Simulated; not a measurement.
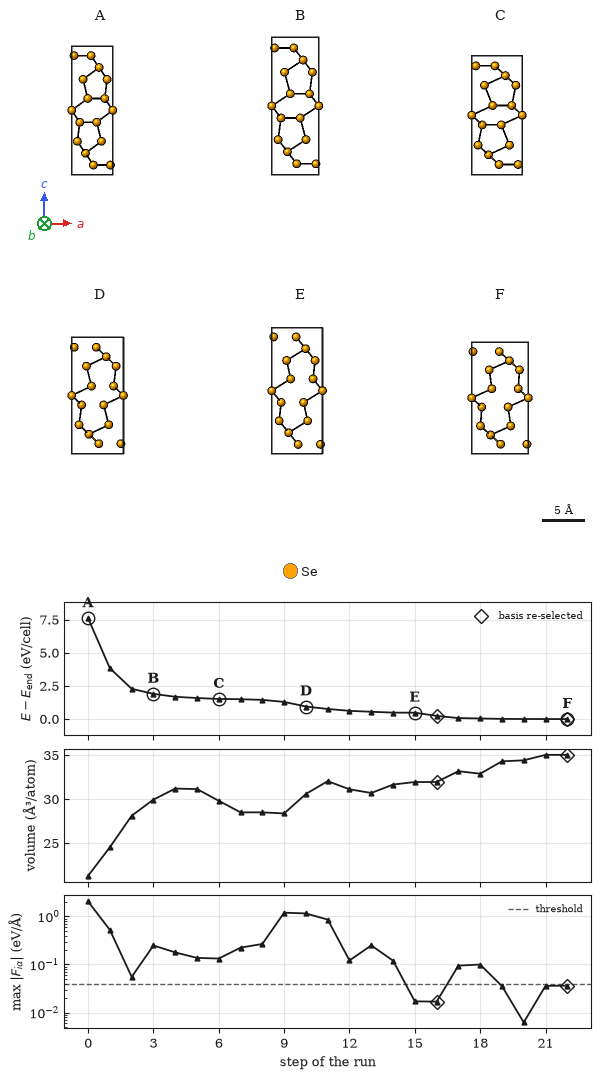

Frames of a relaxation of solid Se (a generated structure, set up in R-3m) (coarse preliminary run), marked on the history of the run. The picture is a ball-and-stick view of the conventional cell (3 times the calculation's cell), seen along the b axis. Lengths and directions refer to the drawn axes.

Method: DFT PBE, scalar-relativistic, plane waves, PAW. Settings: plane-wave cutoff 420 eV; k-point mesh 6 × 6 × 6; occupations gaussian; smearing width 0.1 eV; no spin polarisation; cell and atoms relaxed; force threshold 0.04 eV/Å; at most 70 steps.

> What happens along the run?

Over 20 accepted moves (22 points after the start) the energy falls by 7.612 eV per cell of the calculation. Largest force component: 2 eV/Å at the start, 0.036 eV/Å at the end. The pressure goes from 35.62 to 0.17 GPa. At 2 points the geometry stayed and the basis and grid were re-selected for the new cell (energy shift of 0.240 eV per cell of the calculation at most each time). The largest moves relative to the cell, 0.27 Å, are those of Se atoms. The drawn cell changes as follows: a = b 5.754 → 7.927 Å (+37.8 %), c 15.601 → 13.527 Å (−13.3 %); the volume changes by +64.5 %. Some distances before and after: Se–Se 2.386 → 3.689 Å, Se–Se 2.420 → 2.686 Å, Se–Se 2.389 → 2.313 Å. Near contacts open: Se–Se (2.39 → 3.69 Å). Among the angles between lasting bonds that change: Se–Se–Se 88.2° → 104.1°, Se–Se–Se 91.8° → 75.9°, Se–Se–Se 112.8° → 106.5°. The space group stays R-3m (No. 166). Energy changes below include the shifts from bases selected anew. From step 0 to 3: Se atoms move most (0.08 Å), volume +40.7 %, energy −5.706 eV per cell of the calculation. From step 3 to 6: Se atoms move most (0.15 Å), volume −0.5 %, energy −0.386 eV per cell of the calculation. From step 6 to 10: Se atoms move most (0.21 Å), volume +2.6 %, energy −0.570 eV per cell of the calculation. From step 10 to 15: Se atoms move most (0.20 Å), volume +4.4 %, energy −0.467 eV per cell of the calculation. From step 15 to 22: Se atoms move most (0.19 Å), volume +9.7 %, energy −0.483 eV per cell of the calculation.

Run time: the PBE cell relaxation behind this (7 atoms in its input) took 10 min (wall time) on one thread of Arm Neoverse V1, with a peak memory of 0.68 GiB. Launch command: `dft run input.yaml --threads 1 --pin off --max-ram 2560MiB --backend cpu --events-out ev --progress --plain --runs-dir out`. The host was shared, so the time is rough. The program was a development build.
